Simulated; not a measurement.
**Run report: Hf, single-point calculation**

System: Hf (slab, 4 atoms in the cell).
Method: DFT PBEsol, scalar-relativistic, plane waves, PAW, no spin polarisation.

It belongs to a series of runs on one base structure; here: functional: pbesol. Figures and captions count atoms from 1; the log counts them from 0 in places.

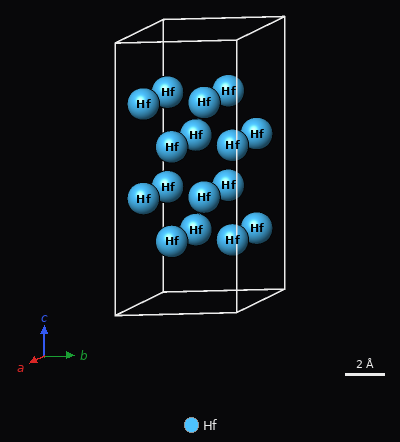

Fig. 1: The input geometry (spheres-only view of the 2 × 2 repeat of the cell, with the vacuum cut short, seen slightly off an axis).

**The input**
```yaml
crystal:
  lattice:
    - [3.2047644779, 0.0, 0.0]
    - [-1.602382239, 2.775407451, 0.0]
    - [0.0, 0.0, 22.6013660601]
  atoms:
    - { symbol: Hf, position: [0.3333333333, 0.6666666667, 0.3318383491] }
    - { symbol: Hf, position: [0.6666666667, 0.3333333333, 0.4439461164] }
    - { symbol: Hf, position: [0.3333333333, 0.6666666667, 0.5560538836] }
    - { symbol: Hf, position: [0.6666666667, 0.3333333333, 0.6681616509] }
basis:
  ecutwfc: 420
kpoints:
  mp_grid: { grid: [12, 12, 1] }
hamiltonian:
  xc: pbesol
scf:
  occupations: { method: gaussian, width: 0.1 }
output:
  forces: true
  stress: true
  eigenvalues: true
  write_density: true
  write_potential: true
  elf: true
  volumetric_format: npy
efield:
  axis: 3
  dipole_correction: true
  ramp_width: 0.04
```

Hardware: 2 threads of Arm Neoverse V1, 24 GiB of memory available, shared host.

Launch command:
```bash
dft run input.yaml --threads 2 --pin off --max-ram 5632MiB --backend cpu --events-out ev --progress --plain --runs-dir out
```

**The program's output**
```
Engine: dft, aarch64-unknown-linux-gnu
Pseudopotentials: kind: paw
Pseudopotential: Hf, paw, valence charge 26, recommended cutoff 420 eV (normal), Hf.paw
Functional definition: PBEsol
  exchange = pbesol_x
  correlation = pbesol_c
Crystal: 4 atoms, lattice volume = 201.028 Å³
Basis set: ecut = 420 eV, 3987 PW (Γ), exchange–correlation on 48×48×320 points (8 copies of the dense FFT grid, shifted against one another)
Bands: 63, of which v1, the nominal top of the filled ones, is band 52 counted from 1 (51 counted from 0)
Symmetry: 6 space group operations
k-points: 19 of 144 (time reversal used)
Non-local potential: Hf, projectors of the file, l = 0: 3, l = 1: 2, l = 2: 2, l = 3: 3
PAW form: soft (Blöchl's): semilocal exchange-correlation on the pseudo side does not see the compensation charge
PAW frozen core: Hf, regenerated for the run's functional, and the local potential with it (the file was generated under x = pbe(κ = 0.804, μ = 0.2195149727645171), c = pbe(β = 0.06672455060314922))
PAW one-centre angular grid: Hf, 590 points (default); XC on 64 Gauss nodes
Initial density: superposition of atomic densities (neutral atoms: chi_scale 0, normalization atom), corrected by the library's trained network
Initial wavefunctions: pseudopotential atomic-orbital guess
Functional: x = pbesol(κ = 0.804, μ = 0.12345679012345678), c = pbesol(β = 0.046)
SCF iter   1: F=—  HF=-62389.865432 eV  |F-HF|=—  |Δ(HF+E_count)|=         —  Δρ=8.36e-3  dr2=3.31e0  ethr=1.77e-3  p=0.000 e·Å  D=2.24e-13 V/Å  ΔV_dip=-0.00 eV  dr2_dipole=3.31e-7  V_vac-E_F(+/−)=4.61/4.61 eV  ⟨swp⟩=5.7  Hψ=3911  notcnv=0
efield: sawtooth ramp at fractional position 0.9800 (placed from the atoms, in the widest stretch of the axis that holds none; the zero of the levels goes with the place), width 0.0400; the density the first Hamiltonian is built on has a dipole p = 0.000 e·Å; the dipole correction subtracts the counter field D = 2.24e-13 V/Å, which shifts the + side's vacuum level by -0.00 eV against the − side's; the planar-averaged density in the ramp window peaks in size at 8.1e-5 e/Å³
preconditioner: auto → LDOS  [metal: Δε(μ)=0.028 eV  Ē_g=17.028 eV  σ=0.100 eV  W_gap=0.16  n_scr=58 (ndim 8)  ℏωp=25.7 eV  f_vac=0.499  D(μ)=6.25/eV (n_scr^D=46)  β→1.0]
SCF iter   2: F=—  HF=-62389.782054 eV  |F-HF|=—  |Δ(HF+E_count)|=   8.34e-2  Δρ=2.62e-3  dr2=6.85e-2  ethr=1.77e-3  p=-0.000 e·Å  D=-2.57e-6 V/Å  ΔV_dip=0.00 eV  dr2_dipole=2.66e-7  V_vac-E_F(+/−)=4.44/4.44 eV  ⟨swp⟩=2.1  Hψ=1541  notcnv=0  defer=44
SCF iter   3: F=—  HF=-62389.778246 eV  |F-HF|=—  |Δ(HF+E_count)|=   3.81e-3  Δρ=1.79e-3  dr2=2.81e-2  ethr=6.58e-5  p=-0.000 e·Å  D=-1.95e-6 V/Å  ΔV_dip=0.00 eV  dr2_dipole=2.63e-8  V_vac-E_F(+/−)=4.47/4.47 eV  ⟨swp⟩=2.0  Hψ=2230  notcnv=0  defer=44
SCF iter   4: F=—  HF=-62389.775023 eV  |F-HF|=—  |Δ(HF+E_count)|=   3.22e-3  Δρ=5.01e-4  dr2=3.84e-3  ethr=2.70e-5  p=-0.000 e·Å  D=-1.86e-6 V/Å  ΔV_dip=0.00 eV  dr2_dipole=7.69e-9  V_vac-E_F(+/−)=4.47/4.47 eV  ⟨swp⟩=2.3  Hψ=1987  notcnv=0  defer=44
SCF iter   5: F=—  HF=-62389.775078 eV  |F-HF|=—  |Δ(HF+E_count)|=   5.46e-5  Δρ=2.20e-4  dr2=1.14e-4  ethr=3.69e-6  p=-0.000 e·Å  D=-7.44e-7 V/Å  ΔV_dip=0.00 eV  dr2_dipole=5.20e-9  V_vac-E_F(+/−)=4.46/4.46 eV  ⟨swp⟩=2.4  Hψ=1990  notcnv=0  defer=44
SCF iter   6: F=—  HF=-62389.775068 eV  |F-HF|=—  |Δ(HF+E_count)|=   9.42e-6  Δρ=9.21e-5  dr2=1.73e-5  ethr=1.10e-7  p=-0.000 e·Å  D=-2.95e-7 V/Å  ΔV_dip=0.00 eV  dr2_dipole=3.19e-11  V_vac-E_F(+/−)=4.46/4.46 eV  ⟨swp⟩=2.0  Hψ=2081  notcnv=0  defer=44
SCF iter   7: F=—  HF=-62389.775006 eV  |F-HF|=—  |Δ(HF+E_count)|=   6.20e-5  Δρ=3.52e-5  dr2=3.65e-6  ethr=1.67e-8  p=-0.000 e·Å  D=-4.68e-8 V/Å  ΔV_dip=0.00 eV  dr2_dipole=1.47e-10  V_vac-E_F(+/−)=4.47/4.47 eV  ⟨swp⟩=2.1  Hψ=1961  notcnv=0  defer=44
SCF iter   8: F=—  HF=-62389.775010 eV  |F-HF|=—  |Δ(HF+E_count)|=   3.67e-6  Δρ=1.25e-5  dr2=7.33e-7  ethr=3.51e-9  p=0.000 e·Å  D=1.24e-8 V/Å  ΔV_dip=-0.00 eV  dr2_dipole=6.10e-11  V_vac-E_F(+/−)=4.47/4.47 eV  ⟨swp⟩=2.1  Hψ=1933  notcnv=0  defer=44
SCF iter   9: F=—  HF=-62389.775011 eV  |F-HF|=—  |Δ(HF+E_count)|=   7.82e-7  Δρ=5.14e-6  dr2=1.32e-7  ethr=7.05e-10  p=0.000 e·Å  D=4.63e-9 V/Å  ΔV_dip=-0.00 eV  dr2_dipole=1.75e-12  V_vac-E_F(+/−)=4.47/4.47 eV  ⟨swp⟩=2.1  Hψ=1866  notcnv=0  defer=44
SCF iter  10: F=-62389.775011 eV  HF=-62389.775011 eV  |F-HF|=7.76e-9  |Δ(HF+E_count)|=   1.09e-7  Δρ=2.65e-6  dr2=4.16e-8  ethr=9.62e-11  p=0.000 e·Å  D=2.43e-9 V/Å  ΔV_dip=-0.00 eV  dr2_dipole=4.16e-13  V_vac-E_F(+/−)=4.47/4.47 eV  ⟨swp⟩=17.8  Hψ=10747  notcnv=0
SCF 1 converged in 10 iterations: F = -62389.775011 eV  dr2 = 4.16e-8
  greatest PAW one-centre occupation: 0.998 electrons in one spin orbital (limit 2), on the Hf atom at site 3 (counted from 0), in its partial waves of l = 3
```

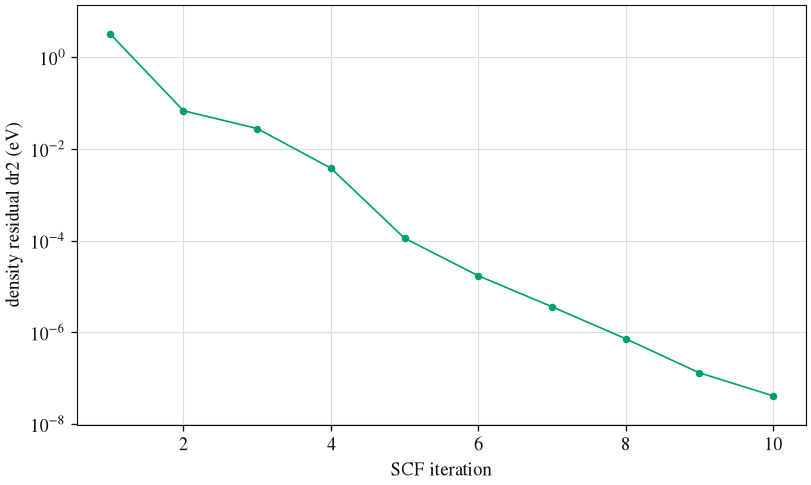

Fig. 2: Convergence of the self-consistent field: density residual dr2 against the SCF iteration. The residual falls at every step.

```
WARN: The output density's exchange-correlation potential varies sharply where the density is thin. Do not read a vacuum level from v_tot or v_xc, or from such a field of the output density. On a cell that repeats whose density bears no net charge and no dipole along the vacuum's axis use v_es (v_loc + v_h of the components); under efield.dipole_correction with no amplitude use v_es + v_field, which holds any external_charges[].barrier, or the levels of the report's work_function block, which leave it out; under a non-zero efield.amplitude the vacuum is tilted and has no level; on a cell that repeats and bears such a dipole with no correction it is tilted too, and efield.dipole_correction with no amplitude gives each side of its ramp a level where efield: is served; in a cell that repeats whose density bears a net charge (total_charge, or a fill off its count) it is curved and has none; of a slab under crystal.periodic whose density bears no net charge use v_es, which has a level on each side, short of where the two are joined; of another it falls or rises all the way out and has none; of a slab beside external_charges read slab_vacuum_level instead, which it has where they leave it neutral. The grid or the basis barely resolves most such structure, and the values can differ between equally converged runs; as a rule a tighter scf.convergence.dr2_threshold does not remove it. Where the density itself ripples (under the LDA too) a higher basis.ecutwfc lessens it. The files hold the spikes' plane waves up to the density's cutoff. Files: v_tot_of_output_density and the like, and their columns of v_z.tsv (output.write_potential); v_xc_of_output_density and the like, and their columns of v_comp_z.tsv (output.write_potential_components). Measured: with its Gaussian average of σ = 0.25 Å subtracted twice, the exchange-correlation potential is over 0.1 eV at 1836 of the grid points where the equally averaged density (valence and model cores) is under 1e-3 e/Å³, and 0.868 eV at the most among them, at an averaged density of 1.8e-7 e/Å³. See output.write_potential in the manual, Limitations
SCF converged after 10 iterations
Free energy (F): -62389.775011 eV
Harris-Foulkes:  -62389.775011 eV  (|F-HF|=7.76e-9)
Internal energy: -62389.733992 eV  (E = F + TS)
E sigma→0 (E₀):  -62389.754501 eV
Entropy (-TS):   -0.041019 eV (-10.255 meV/atom)
Fermi energy:    6.446315 eV
Dipole field:    D = -0.000001 V/Å  (p = -0.000001 e·Å, saw-weighted, corrected)
Work function:   Φ+ = 4.4683 eV   Φ− = 4.4683 eV
Levels:          The Fermi level and band energies are counted from a zero that moves with the ramp; work functions are not
--- Per-component energies (eV) ---
  E_band       = -1257.953722
  E_kinetic    = 1691.143069
  E_local      = -151558.794349  (includes V_loc(G=0)·N_el)
  E_nonlocal   = -4955.639140
  E_hartree    = 74472.341603
  E_xc         = -1186.668725
  E_vxc        = -1058.048544  (∫ρ·V_xc dr)
  E_paw        = -27227.785669  (= ΣΔE_a)
  E_vpaw       = 5678.666532  (= ΣTr[D̂ρ^β])
  E_aug_tail   = -0.000005  (compensation charges beyond the density's cutoff)
  E_efield     = 0.000000  (sawtooth field / dipole correction)
  E_vefield    = 0.000000  (∫n·V_field dr)
  E_ewald      = 46370.664859
  E_core_change = 5.004366  (= ΣΔE_core)
  E_smearing   = -0.041019  (= −TS)
  E_closure    = -0.000000  (closes the sum)
  Σ components = -62389.775011   (vs F -62389.775011, Δ=0.00e0)
--- Forces (eV/Å), atoms counted from 1 ---
  atom   1  Hf     0.00000000    -0.00000000     0.86740995
  atom   2  Hf     0.00000000     0.00000000    -0.85328870
  atom   3  Hf     0.00000000    -0.00000000     0.85328841
  atom   4  Hf    -0.00000000     0.00000000    -0.86740918
  max |Σ_I F_I| component: 4.74e-7 eV/Å
--- Stress (GPa, compression-positive) ---
       -3.704597       0.000000       0.000000
        0.000000      -3.704597       0.000000
       -0.000000       0.000000      -3.531648
  P = ⅓ Tr σ = -3.6469 GPa (-36.469 kbar)
--- Band table (eV; the first three rows and the last of 19) ---
  k-point 0: bands = ["-55.7526", "-55.7526", "-55.2973", "-55.2625", "-24.6049", "-24.5547", "-24.1071", "-24.0779", "-24.0779", "-24.0776", "-24.0776", "-23.7278", "-23.6930", "-23.6930", "-23.6298", "-23.6298", "-5.7549", "-5.7549", "-5.7203", "-5.7203", "-5.7203", "-5.7203", "-5.7165", "-5.7165", "-5.7165", "-5.7165", "-5.7160", "-5.7159", "-5.6417", "-5.6417", "-5.2776", "-5.2675", "-5.2576", "-5.2576", "-5.2564", "-5.2564", "-5.2546", "-5.2410", "-5.2275", "-5.2275", "-5.2157", "-5.2157", "-5.1867", "-5.1849", "-0.4223", "0.5657", "1.7749", "2.6363", "6.3461", "6.4786", "6.9404", "7.0090", "7.5649", "7.5649", "7.6169", "7.6169", "7.6705", "7.8004", "7.8004", "8.2400", "8.2400", "9.5652", "9.5652"]
  k-point 1: bands = ["-55.7503", "-55.7503", "-55.2945", "-55.2607", "-24.5942", "-24.5488", "-24.1418", "-24.1175", "-24.0869", "-24.0865", "-24.0787", "-23.7554", "-23.7035", "-23.7030", "-23.6640", "-23.6365", "-5.7535", "-5.7535", "-5.7221", "-5.7220", "-5.7203", "-5.7202", "-5.7172", "-5.7172", "-5.7156", "-5.7156", "-5.7128", "-5.7128", "-5.6455", "-5.6455", "-5.2755", "-5.2645", "-5.2586", "-5.2570", "-5.2568", "-5.2547", "-5.2519", "-5.2396", "-5.2290", "-5.2277", "-5.2181", "-5.2161", "-5.1904", "-5.1888", "-0.2184", "0.7636", "1.9774", "2.8474", "6.2943", "6.4048", "6.7934", "6.8904", "7.2446", "7.3630", "7.6365", "7.7199", "7.7913", "7.9286", "7.9668", "8.1319", "8.4081", "9.3518", "9.4269"]
  k-point 2: bands = ["-55.7440", "-55.7439", "-55.2867", "-55.2560", "-24.5650", "-24.5334", "-24.2404", "-24.2228", "-24.1114", "-24.1108", "-24.0801", "-23.8473", "-23.7526", "-23.7314", "-23.7136", "-23.6552", "-5.7499", "-5.7499", "-5.7275", "-5.7275", "-5.7212", "-5.7212", "-5.7180", "-5.7180", "-5.7122", "-5.7122", "-5.7041", "-5.7041", "-5.6556", "-5.6556", "-5.2709", "-5.2610", "-5.2584", "-5.2553", "-5.2539", "-5.2505", "-5.2450", "-5.2366", "-5.2318", "-5.2281", "-5.2242", "-5.2180", "-5.2001", "-5.1982", "0.3606", "1.3150", "2.5303", "3.4200", "5.9830", "6.0891", "6.3810", "6.6715", "6.8675", "6.9692", "7.4537", "7.7977", "8.0983", "8.2176", "8.2195", "8.4548", "8.8550", "9.0176", "9.2611"]
  k-point 18: bands = ["-55.7135", "-55.7135", "-55.2413", "-55.2413", "-24.4832", "-24.4832", "-24.4639", "-24.4606", "-24.4498", "-24.4498", "-24.1034", "-24.0803", "-24.0803", "-23.9692", "-23.8094", "-23.8094", "-5.7394", "-5.7394", "-5.7386", "-5.7386", "-5.7301", "-5.7301", "-5.7087", "-5.7087", "-5.7082", "-5.7082", "-5.7040", "-5.7040", "-5.6599", "-5.6599", "-5.2654", "-5.2570", "-5.2570", "-5.2488", "-5.2457", "-5.2457", "-5.2437", "-5.2437", "-5.2384", "-5.2274", "-5.2263", "-5.2263", "-5.2049", "-5.2049", "4.6416", "4.7528", "4.7528", "4.9988", "5.1230", "5.4298", "5.4298", "6.4198", "6.4198", "6.6116", "6.6307", "6.8718", "6.8718", "8.6194", "9.3057", "10.1742", "10.1742", "10.9268", "11.7128"]
```

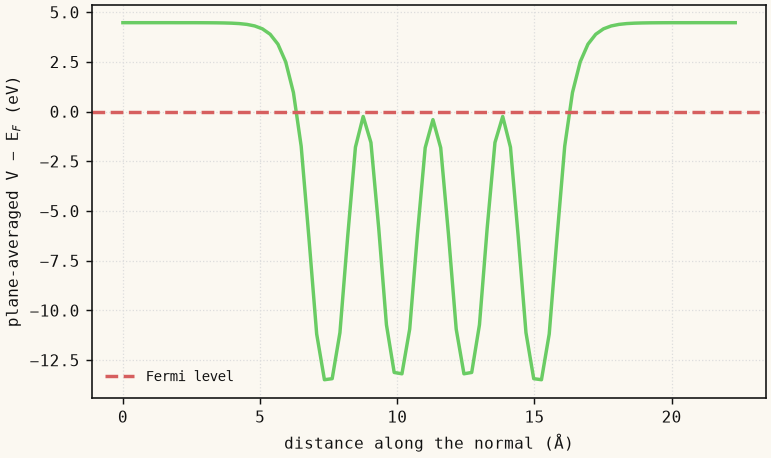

Fig. 3: Plane average of the electrostatic potential energy of an electron across the cell, from the Fermi level. The vacuum level lies 4.47 eV above the Fermi level.

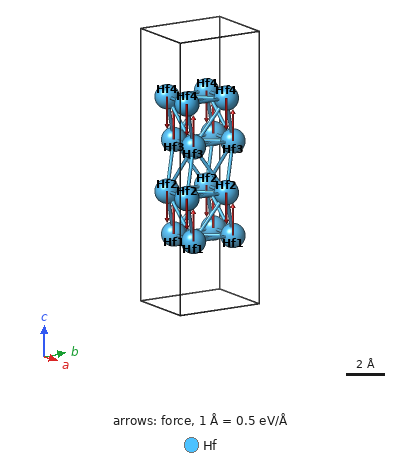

Fig. 4: Forces on the atoms as red arrows (ball-and-stick view of the 2 × 2 repeat of the cell, with the vacuum cut short, seen slightly off an axis; atoms are numbered from 1 in the order of the input). The largest act on Hf1, Hf4 (0.87 eV/Å); Hf2, Hf3 (0.85 eV/Å). The geometry is not a stationary point of this energy.

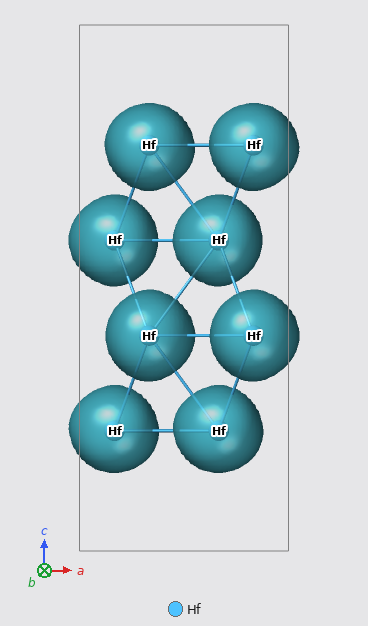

Fig. 5: Isosurface of the valence pseudo-density at 0.3 e/Å³ (cyan), seen along the b axis. Sticks mark near contacts. At this value the density breaks into separate islands; it holds about 90 % of the electrons treated as valence (semicore included). It is pinched off along the Hf–Hf (3.14 Å) and Hf–Hf (3.20 Å) contacts. On the grid the lowest density along these lines, outside the cores, is 0.19 e/Å³ (Hf–Hf, 3.14 Å) and 0.19 e/Å³ (Hf–Hf, 3.20 Å). The plotted fields are those of the smooth pseudo-waves, so they aren't physical inside the PAW spheres.

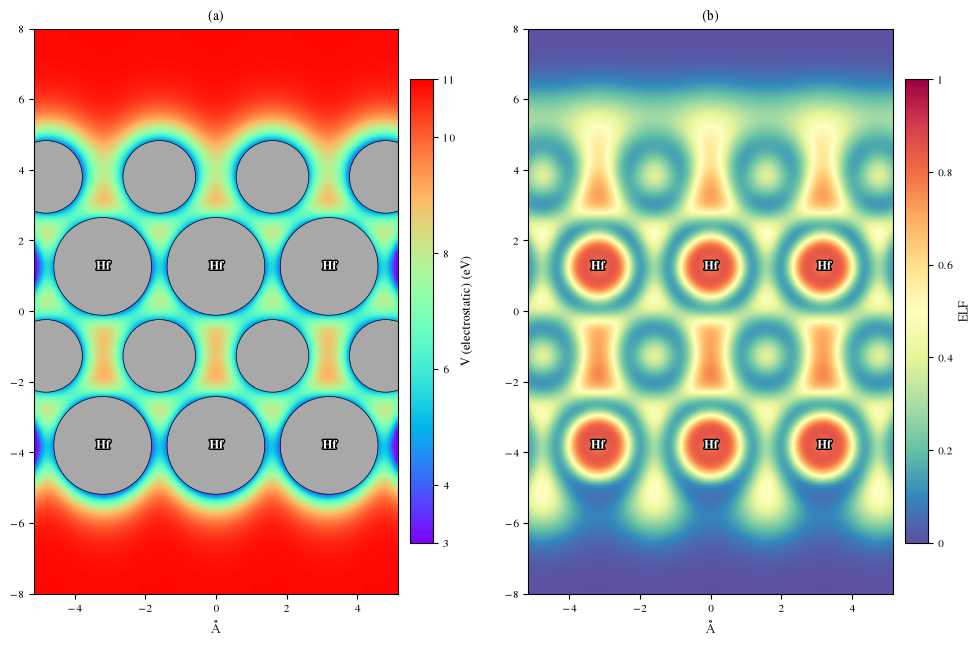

Fig. 6: (a) electrostatic potential energy of an electron; (b) electron localisation function on the (100) plane of the calculation cell, a cut from vacuum to vacuum. Grey discs, where drawn, cover atomic cores. Atoms in the plane: Hf. Hf–Hf (3.20 Å): the ELF is about 0.30 at the midpoint; no shared electron pair. The strong features right at Hf lie inside the PAW spheres (semicore, d or f shells) and say nothing about bonding.

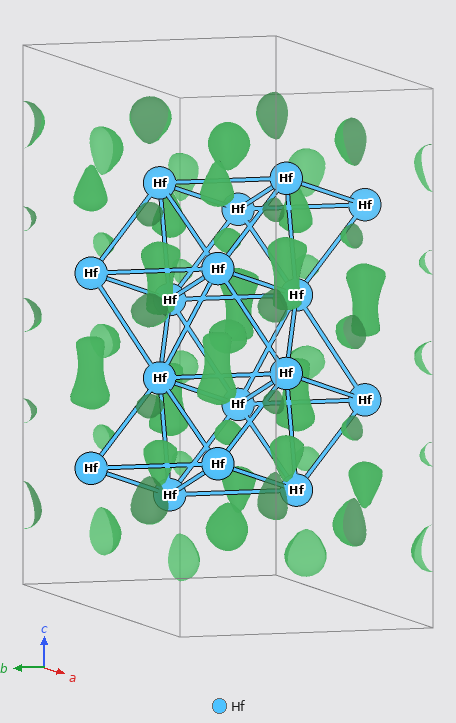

Fig. 7: Isosurface of the electron localisation function at 0.6 (green), seen at an oblique angle. Only the valence region is drawn (cores and ρ < 0.01 e/Å³ removed). Sticks mark near contacts. Counts are for one cell; the picture repeats the cell along the surface.  Values along some short contacts: Hf–Hf (3.14 Å): the ELF is about 0.25 at the midpoint; no localised pair between them. Hf–Hf (3.20 Å): the ELF is about 0.30 at the midpoint; no shared electron pair.

**Key numbers**

```tsv
quantity	value
outcome	converged
electrons treated	104
free energy	−62389.7750 eV
work function, top face	4.47 eV
work function, bottom face	4.47 eV
Fermi energy	6.446 eV
gap on the k-point mesh	none (metallic)
work function (upper face)	4.47 eV
largest force (length of the vector)	0.867 eV/Å
wall time	17 s (CPU time 33 s)
peak memory	0.54 GiB
```

**Notes**

Warnings of the run: the exchange-correlation potential is rough where the density is thin. Spin–orbit coupling is left out, which matters for Hf.
